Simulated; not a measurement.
## What a change does: single-point calculation on Al$_{8}$P$_{8}$F

System: Al$_{8}$P$_{8}$F (defect cell, 17 atoms in the cell).
Method of run A: DFT, PBEsol, plane waves, PAW, no spin polarisation.

Text and figures count atoms from 1; the logs count them from 0 in places.

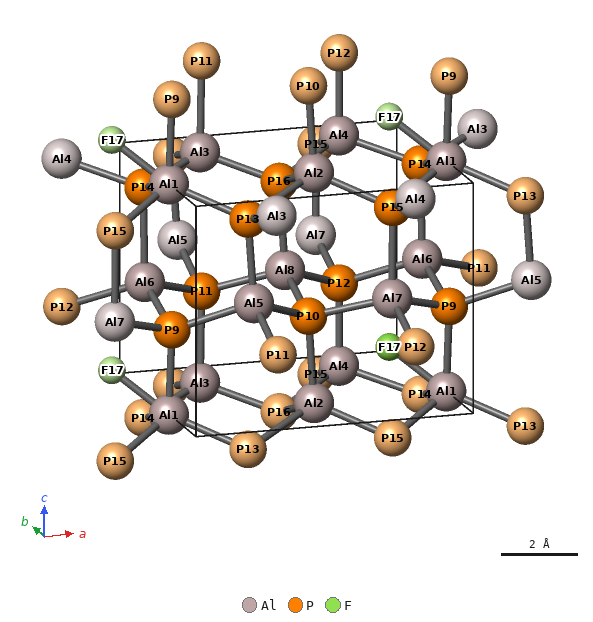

**Figure 1.** The structure (ball-and-stick view of the cell of the calculation, seen slightly off an axis; neighbours outside the cell are drawn fainter; atoms are numbered from 1 in the order of the input).

### The input, run A
```yaml
crystal:
  lattice:
    - [7.723336, 0.000000, 0.000000]
    - [0.000000, 6.688606, 0.000000]
    - [0.000000, 0.000000, 6.337990]
  atoms:
    - { symbol: Al, position: [0.994304, 0.334639, 0.004339] }
    - { symbol: Al, position: [0.518529, 0.338133, 0.000490] }
    - { symbol: Al, position: [0.239066, 0.813990, 0.986342] }
    - { symbol: Al, position: [0.746048, 0.836271, 0.002257] }
    - { symbol: Al, position: [0.251988, 0.156226, 0.511124] }
    - { symbol: Al, position: [0.996353, 0.656200, 0.491401] }
    - { symbol: Al, position: [0.754052, 0.169336, 0.477789] }
    - { symbol: Al, position: [0.505670, 0.669955, 0.488012] }
    - { symbol: P, position: [0.999451, 0.313196, 0.377899] }
    - { symbol: P, position: [0.498934, 0.339096, 0.379354] }
    - { symbol: P, position: [0.249583, 0.833012, 0.376616] }
    - { symbol: P, position: [0.749036, 0.843795, 0.358006] }
    - { symbol: P, position: [0.231589, 0.159970, 0.877485] }
    - { symbol: P, position: [0.992180, 0.664281, 0.900122] }
    - { symbol: P, position: [0.756809, 0.173187, 0.871108] }
    - { symbol: P, position: [0.483400, 0.664250, 0.875916] }
    - { symbol: F, position: [0.819948, 0.447058, 0.183465] }
kpoints:
  mp_grid: { grid: [2, 2, 2], shift: [0.5, 0.5, 0.5] }
hamiltonian:
  xc: pbesol
scf:
  occupations: { method: fermi_dirac, width: 0.01 }
  max_iter: 50
  n_extra_bands: 60
output:
  forces: true
  eigenvalues: true
  stress: true
  write_density: true
  write_potential: true
  elf: true
  volumetric_format: npy
```

Command:
```bash
dft run in.yaml --threads 8 --pin off --max-ram 13300MiB --runs-dir r --events-out ev --progress --plain
```

Hardware: 8 threads of Intel Xeon, 14 GiB of memory available, shared host.

### Output, shortened to warnings, some set-up lines, iterations and results (run A)
```
Basis set: ecut = 420 eV, 6383 PW (Γ), exchange–correlation on 108×90×90 points (8 copies of the dense FFT grid, shifted against one another)
Symmetry: 1 space group operations
k-points: 4 of 8 (time reversal used)
Initial density: superposition of atomic densities (neutral atoms: chi_scale 0, normalization atom), corrected by the library's trained network
[...]
SCF iter   1: F=—  HF=-10923.396287 eV  |F-HF|=—  |Δ(HF+E_count)|=         —  Δρ=1.01e-2  dr2=5.01e-1  ethr=1.77e-3  ⟨swp⟩=8.2  Hψ=2380  notcnv=0  defer=129
SCF iter   2: F=—  HF=-10923.297017 eV  |F-HF|=—  |Δ(HF+E_count)|=   9.93e-2  Δρ=3.95e-3  dr2=1.10e-1  ethr=7.05e-4  ⟨swp⟩=1.2  Hψ=448  notcnv=0  defer=183
SCF iter   3: F=—  HF=-10923.271433 eV  |F-HF|=—  |Δ(HF+E_count)|=   2.56e-2  Δρ=7.66e-4  dr2=2.45e-3  ethr=1.55e-4  ⟨swp⟩=2.0  Hψ=302  notcnv=0  defer=215
SCF iter   4: F=—  HF=-10923.271312 eV  |F-HF|=—  |Δ(HF+E_count)|=   1.22e-4  Δρ=2.06e-4  dr2=2.65e-4  ethr=3.45e-6  ⟨swp⟩=2.8  Hψ=463  notcnv=0  defer=215
SCF iter   5: F=—  HF=-10923.271320 eV  |F-HF|=—  |Δ(HF+E_count)|=   8.47e-6  Δρ=4.94e-5  dr2=1.47e-5  ethr=3.74e-7  ⟨swp⟩=2.0  Hψ=284  notcnv=0  defer=215
SCF iter   6: F=—  HF=-10923.271360 eV  |F-HF|=—  |Δ(HF+E_count)|=   4.02e-5  Δρ=1.46e-5  dr2=1.38e-6  ethr=2.07e-8  ⟨swp⟩=2.5  Hψ=396  notcnv=0  defer=215
SCF iter   7: F=—  HF=-10923.271361 eV  |F-HF|=—  |Δ(HF+E_count)|=   4.95e-7  Δρ=3.76e-6  dr2=1.17e-7  ethr=1.95e-9  ⟨swp⟩=2.0  Hψ=259  notcnv=0  defer=215
SCF iter   8: F=-10923.271361 eV  HF=-10923.271361 eV  |F-HF|=6.98e-9  |Δ(HF+E_count)|=   3.28e-8  Δρ=1.22e-6  dr2=1.16e-8  ethr=1.41e-10  ⟨swp⟩=21.5  Hψ=3693  notcnv=0
SCF 1 converged in 8 iterations: F = -10923.271361 eV  dr2 = 1.16e-8
SCF converged after 8 iterations
Free energy (F): -10923.271361 eV
Harris-Foulkes:  -10923.271361 eV  (|F-HF|=6.98e-9)
Internal energy: -10923.264110 eV  (E = F + TS)
E sigma→0 (E₀):  -10923.267735 eV
Entropy (-TS):   -0.007251 eV (-0.427 meV/atom)
Fermi energy:    5.126058 eV
--- Per-component energies (eV) ---
  E_band       = 4.541649
  E_kinetic    = 960.524639
  E_local      = -1631.158929  (includes V_loc(G=0)·N_el)
  E_nonlocal   = 434.343281
  E_hartree    = 610.614768
  E_xc         = -884.027825
  E_vxc        = -822.942333  (∫ρ·V_xc dr)
  E_paw        = -8266.414472  (= ΣΔE_a)
  E_vpaw       = -157.457104  (= ΣTr[D̂ρ^β])
  E_aug_tail   = 0.002026  (compensation charges beyond the density's cutoff)
  E_ewald      = -2147.711922
  E_core_change = 0.564323  (= ΣΔE_core)
  E_smearing   = -0.007251  (= −TS)
  E_closure    = -0.000000  (closes the sum)
  Σ components = -10923.271361   (vs F -10923.271361, Δ=0.00e0)
--- Forces (eV/Å), atoms counted from 1 ---
  atom   1  Al    -0.14139732     0.06980412     0.06703587
  atom   2  Al    -1.18721448    -0.37350978     0.15066077
  atom   3  Al     0.12993192     1.45714306     1.03302277
  atom   4  Al    -0.68410975     0.16110347    -1.11123061
  atom   5  Al     0.67859481     0.20333211     0.00134678
  atom   6  Al     0.15141139     0.36192959     0.86171144
  atom   7  Al    -1.14167112    -0.42238578     1.55083048
  atom   8  Al    -0.18402379     0.28822542     0.68453757
  atom   9  P      1.91191843     0.58263915     0.92970809
  atom  10  P     -0.57819080    -0.64727661    -0.23192342
  atom  11  P     -0.23096995    -0.42655525    -0.65783306
  atom  12  P      0.15166353    -0.62275527     1.40601384
  atom  13  P      1.42831821     0.01171761     0.35734447
  atom  14  P     -0.22311694    -0.04441413    -2.38319494
  atom  15  P     -0.44859699    -1.37599918    -1.34380783
  atom  16  P      1.57977781     0.06951511    -0.83266729
  atom  17  F     -1.21227193     0.70746982    -0.48147150
  max |Σ_I F_I| component: 8.34e-5 eV/Å
--- Stress (GPa, compression-positive) ---
        3.832114       0.024365      -0.862354
        0.024366       3.650781       0.452530
       -0.862350       0.452533       1.627152
  P = ⅓ Tr σ = 3.0367 GPa (30.367 kbar)
```

The input of run B differs as follows (lines with − go, lines with + come):
```diff
+accuracy: low
+magnetization:
+  spin_polarized: true
+  initial_magnetization: 1
-  max_iter: 50
-  n_extra_bands: 60
+  max_iter: 70
-  write_density: true
-  write_potential: true
-  elf: true
-  volumetric_format: npy
```

What does this change do to the results?

With the same functional and potentials, run B lies 3.5 meV per atom lower (other lines of the input change too). The largest force goes from 2.394 to 2.373 eV/Å. The SCF takes 15 iterations against 8. The two runs start from different initial densities, which also moves the count.

### Output, shortened to warnings, some set-up lines, iterations and results (run B)
```
Basis set: ecut = 420 eV, 6383 PW (Γ), exchange–correlation on 108×90×90 points (8 copies of the dense FFT grid, shifted against one another)
Symmetry: 1 space group operations
k-points: 4 of 8 (time reversal used)
Initial density: superposition of atomic densities (chi_scale 0.1, normalization cell, long waves kept (reshape's long-wave potential 0.96 eV rms))
[...]
SCF iter   1: F=—  HF=-10961.697513 eV  |F-HF|=—  |Δ(HF+E_count)|=         —  Δρ=1.28e-1 (↑1.28e-1 ↓1.26e-1)  dr2=3.78e2  dr2_m=6.83e-3  M=0.590 μB ∫|m|=0.590 μB  β_m=0.30  …
SCF iter   2: F=—  HF=-10928.979812 eV  |F-HF|=—  |Δ(HF+E_count)|=    3.27e1  Δρ=4.93e-2 (↑4.87e-2 ↓4.93e-2)  dr2=1.93e1  dr2_m=8.37e-3  M=0.460 μB ∫|m|=0.461 μB  β_m=0.30  …
SCF iter   3: F=—  HF=-10924.901292 eV  |F-HF|=—  |Δ(HF+E_count)|=    4.08e0  Δρ=2.47e-2 (↑2.47e-2 ↓2.40e-2)  dr2=5.96e0  dr2_m=1.32e-2  M=0.576 μB ∫|m|=0.577 μB  β_m=0.30  …
SCF iter   4: F=—  HF=-10924.228766 eV  |F-HF|=—  |Δ(HF+E_count)|=   6.73e-1  Δρ=2.43e-2 (↑1.73e-2 ↓2.43e-2)  dr2=5.12e0  dr2_m=7.25e-2  M=0.793 μB ∫|m|=0.795 μB  β_m=0.30  …
SCF iter   5: F=—  HF=-10923.405792 eV  |F-HF|=—  |Δ(HF+E_count)|=   8.23e-1  Δρ=8.10e-3 (↑8.10e-3 ↓6.59e-3)  dr2=5.31e-1  dr2_m=1.40e-2  M=0.962 μB ∫|m|=0.965 μB  β_m=0.30  …
[... 6 lines ...]
SCF iter  12: F=—  HF=-10923.331496 eV  |F-HF|=—  |Δ(HF+E_count)|=   4.65e-5  Δρ=1.28e-5 (↑9.20e-6 ↓1.28e-5)  dr2=3.35e-6  dr2_m=1.04e-7  M=1.000 μB ∫|m|=1.034 μB  β_m=0.96  …
SCF iter  13: F=—  HF=-10923.331496 eV  |F-HF|=—  |Δ(HF+E_count)|=   3.31e-7  Δρ=3.51e-6 (↑3.24e-6 ↓3.51e-6)  dr2=3.88e-7  dr2_m=2.50e-9  M=1.000 μB ∫|m|=1.034 μB  β_m=0.98  …
SCF iter  14: F=—  HF=-10923.331496 eV  |F-HF|=—  |Δ(HF+E_count)|=   3.95e-8  Δρ=1.14e-6 (↑1.14e-6 ↓1.12e-6)  dr2=5.37e-8  dr2_m=3.12e-10  M=1.000 μB ∫|m|=1.034 μB  β_m=0.99  …
SCF iter  15: F=-10923.331496 eV  HF=-10923.331496 eV  |F-HF|=6.09e-10  |Δ(HF+E_count)|=   2.39e-9  Δρ=4.04e-7 (↑3.41e-7 ↓4.04e-7)  dr2=4.40e-9  dr2_m=5.10e-11  M=1.000 μB …
SCF 1 converged in 15 iterations: F = -10923.331496 eV  dr2 = 4.40e-9
SCF converged after 15 iterations
Magnetization: 1.0000 μB (36.0000 up, 35.0000 down)
Absolute magnetization: 1.0345 μB (∫|ρ↑−ρ↓|, with the PAW one-centre terms)
Spin contamination: 0.0016 ħ² per cell (⟨S²⟩ above its minimum at these occupations)
Per-site moments (μB) at R_I (Å): [(0.008322988085689386, 0.7899838194210039), (0.004539556821553064, 0.9475279087429264), (0.00263011873505156, 0.9165611178733912), (0.0007461494962156899, 0.9303579541871398), (0.04300503024496592, 0.9586272009296275), (0.0052686196399754056, 0.9893936037564546), …
Free energy (F): -10923.331496 eV
Harris-Foulkes:  -10923.331496 eV  (|F-HF|=6.09e-10)
Internal energy: -10923.331496 eV  (E = F + TS)
E sigma→0 (E₀):  -10923.331496 eV
Entropy (-TS):   -0.000000 eV (-0.000 meV/atom)
Fermi energy:    5.111613 eV
--- Per-component energies (eV) ---
  E_band       = 4.164254
  E_kinetic    = 960.623278
  E_local      = -1630.919178  (includes V_loc(G=0)·N_el)
  E_nonlocal   = 434.334023
  E_hartree    = 610.344119
  E_xc         = -884.161758
  E_vxc        = -823.116460  (∫ρ·V_xc dr)
  E_paw        = -8266.406406  (= ΣΔE_a)
  E_vpaw       = -157.448516  (= ΣTr[D̂ρ^β])
  E_aug_tail   = 0.002025  (compensation charges beyond the density's cutoff)
  E_ewald      = -2147.711922
  E_core_change = 0.564323  (= ΣΔE_core)
  E_smearing   = -0.000000  (= −TS)
  E_closure    = -0.000000  (closes the sum)
  Σ components = -10923.331496   (vs F -10923.331496, Δ=0.00e0)
--- Forces (eV/Å), atoms counted from 1 ---
  atom   1  Al    -0.13412589     0.07992181    -0.02544093
  atom   2  Al    -1.18101342    -0.35624497     0.15379921
  atom   3  Al     0.14189556     1.49156564     1.04287133
  atom   4  Al    -0.69321162     0.15932852    -1.13082558
  atom   5  Al     0.71936529     0.13349976    -0.00418576
  atom   6  Al     0.14992728     0.37599977     0.87748216
  atom   7  Al    -1.21632220    -0.44933434     1.58562540
  atom   8  Al    -0.23949183     0.26307436     0.69319742
  atom   9  P      1.82681096     0.67224816     0.93466307
  atom  10  P     -0.52711343    -0.63133013    -0.24906863
  atom  11  P     -0.18571043    -0.41473669    -0.63250680
  atom  12  P      0.18090061    -0.59984156     1.40342137
  atom  13  P      1.38407222    -0.00243300     0.32042632
  atom  14  P     -0.23888305    -0.04994163    -2.36050361
  atom  15  P     -0.41681168    -1.37335812    -1.34796099
  atom  16  P      1.58272485     0.07284906    -0.80513954
  atom  17  F     -1.15299165     0.62872415    -0.45583518
  max |Σ_I F_I| component: 2.15e-5 eV/Å
--- Stress (GPa, compression-positive) ---
        3.725585      -0.053964      -0.845594
[...]
```

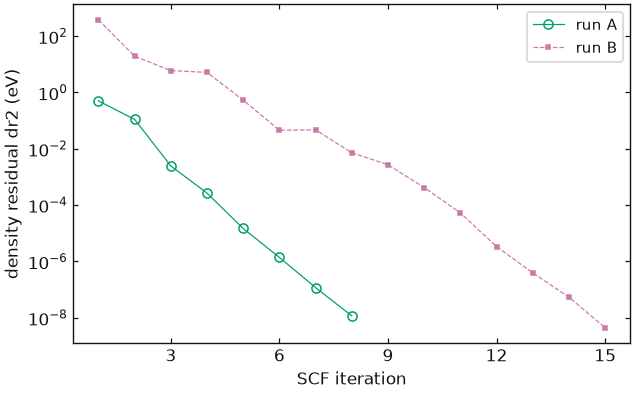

**Figure 2.** Convergence of the two runs: density residual dr2 against the SCF iteration. Run A takes 8 iterations in all, and run B takes 15.

### The two runs side by side

| quantity | run A | run B |
| --- | --- | --- |
| outcome | converged | converged |
| free energy per atom (eV) | −642.5454 | −642.5489 |
| largest force (eV/Å) | 2.394 | 2.373 |
| SCF iterations | 8 | 15 |
| irreducible k-points | 4 | 4 |
| plane waves at Γ | 6383 | 6383 |
| wall time (shared host) | 1.8 s | 3 s |

For both runs: The k-point mesh may be coarse for a cell of this size, so the results may not be converged. For run A: The cell holds an odd number of electrons but the run has no spin polarisation. For run B: The input asks for low accuracy.
